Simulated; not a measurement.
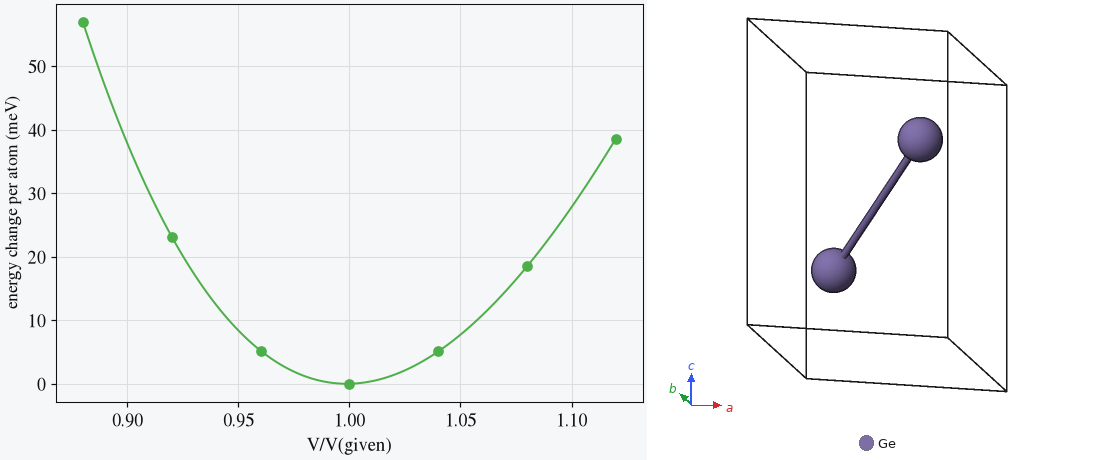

Caption: Energy change per atom against V/V(given) for Ge, space group P6_3/mmc (No. 194). The conventional cell is drawn beside the plot.

V(given) is 21.56 Å³/atom.

A third-order Birch–Murnaghan fit gives V0 = 21.54 Å³/atom, B0 = 47.8 GPa and B′ = 4.3. The energy change per atom is 56.98 meV at V/V(given) 0.88 and 38.62 meV at 1.12; the lowest computed point is at V/V(given) 1.00 (0.00 meV).

Method: plane-wave DFT, scalar-relativistic PAW made under PBE with cores redone for the functional, no dispersion; the given relaxed cell is scaled uniformly, energy at zero smearing counts from the unscaled cell, pressure at the given Fermi-Dirac smearing is positive in compression. Level: BLYP, no spin polarisation.

```csv
setting,value
wave cutoff,420 eV
smearing width,0.1 eV
k mesh,13×13×7
```

Cell as given: a = 3.181 Å, b = 3.181 Å, c = 4.920 Å, α = 90.00°, β = 90.00°, γ = 120.00°; 2 atoms.

Timing: 7 timed runs behind this (BLYP equation of state; inputs of 2 atoms) took 1.3 to 2.3 s of wall time each (median 1.6 s), on 2 threads of Arm Neoverse V2. The hosts were shared, and the program was a development build.
